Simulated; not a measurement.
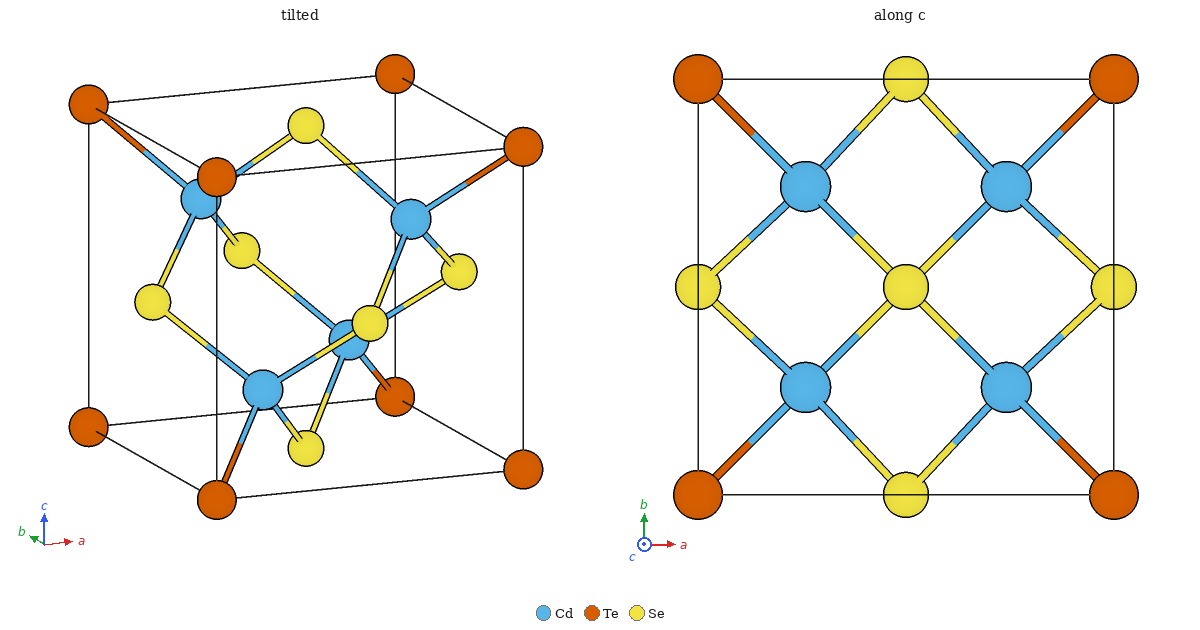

Structure drawing (ball-and-stick), viewed slightly off an axis and along the c axis. The wireframe shows the conventional unit cell.

Cd₄TeSe₃, space group P-43m (No. 215), a = 6.302 Å, b = 6.302 Å, c = 6.302 Å, α = 90.00°, β = 90.00°, γ = 90.00°. The initial geometry was a structure type filled with these elements by a generator (whether the compound takes this form wasn't checked). Earlier steps of the study, as a rule a relaxation of our own, may have changed the cell and positions, so they can lie some per cent off the listed ones. An electronic-structure calculation with the program was run on it.

This one geometry was computed with an electronic-structure code (DFT, plane waves, PAW) at three levels of theory: PBEsol, PBE and PBE with spin-orbit coupling.

Question: Which level gives the highest pressure at this volume, and what does that say about its equilibrium volume?

Answer: Highest: PBE (0.0 GPa) and PBE with spin-orbit coupling (0.0 GPa), which points to the largest equilibrium volume. Lowest, with the smallest volume: PBEsol (-2.4 GPa). Levels within 0.5 GPa of each other can't be told apart.

Question: How does the band gap change with the level of theory?

Answer: PBE with spin-orbit coupling: a gap of 0.26 eV, direct; PBEsol: a gap of 0.31 eV, direct; PBE: a gap of 0.43 eV, direct.

Question: Collect the results in a table.

Answer:
| level | cutoff (eV) | k-mesh of the run's cell | gap (eV) | pressure (GPa) |
| --- | --- | --- | --- | --- |
| PBEsol | 420 | 6×6×6 | 0.31 | -2.4 |
| PBE | 420 | 6×6×6 | 0.43 | 0.0 |
| PBE with spin-orbit coupling | 420 | 6×6×6 | 0.26 | 0.0 |

Gaps are taken on the k-mesh, the band path or extra points of each run.

Wall-clock times with 8 atoms in the input: PBE single point, 38 s; PBEsol single point, 46 s; PBE single point with spin-orbit coupling, 1.9 min. They ran on 4 threads of Intel Xeon 6975P-C (Granite Rapids). Launch command: `dft run input.yaml --threads 4 --pin off --max-ram 8192MiB --backend cpu --events-out ev --progress --plain --runs-dir out`. This isn't a like-for-like benchmark. The hosts were shared with other jobs. The program was a development build.
